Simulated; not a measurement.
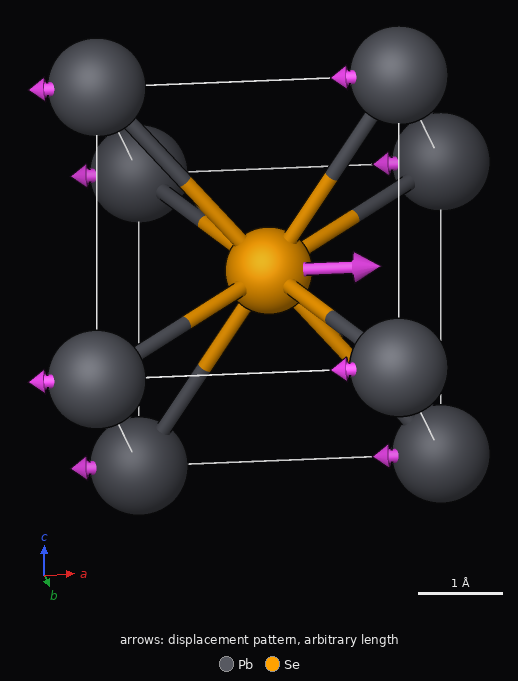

The lowest optical mode of a crystal of PbSe (a generated structure) at a fixed volume, space group Pm-3m (No. 221), at the zone centre. The pink arrows give the relative displacements of the atoms. A ball-and-stick model of the cell of the calculation, seen from a free direction.

All numbers below come from DFT LDA, scalar-relativistic, plane waves, PAW. Settings: plane-wave cutoff 420 eV; k-point mesh 12 × 12 × 12; occupations fermi dirac; smearing width 0.15 eV; no spin polarisation.

The frequencies depend somewhat on the k-mesh and the smearing.

### Is the structure stable against all modes at this point?

No. This is the T₁u mode (triply degenerate; one member of the set is drawn) at 33i cm⁻¹, the only optical level, infrared-active by symmetry. The Se sublattice moves against the Pb sublattice, along a; the kinetic energy is shared as Se 72 %, Pb 28 %. In this calculation the crystal has no gap, so free carriers would screen its infrared response. The frequency is imaginary, so the structure is unstable against this distortion. Freezing in the drawn pattern lowers the space group from Pm-3m to P4mm (No. 99).

Run time: the LDA phonon run behind this took 25 s of wall time on one thread of Intel Xeon 6975P-C (Granite Rapids), with a peak memory of 0.85 GiB. Launch command: `dft run input.yaml --threads 1 --pin off --max-ram 1228MiB --backend cpu --events-out ev --progress --plain --runs-dir out`. The host was shared, so the time is rough. The program was a development build.
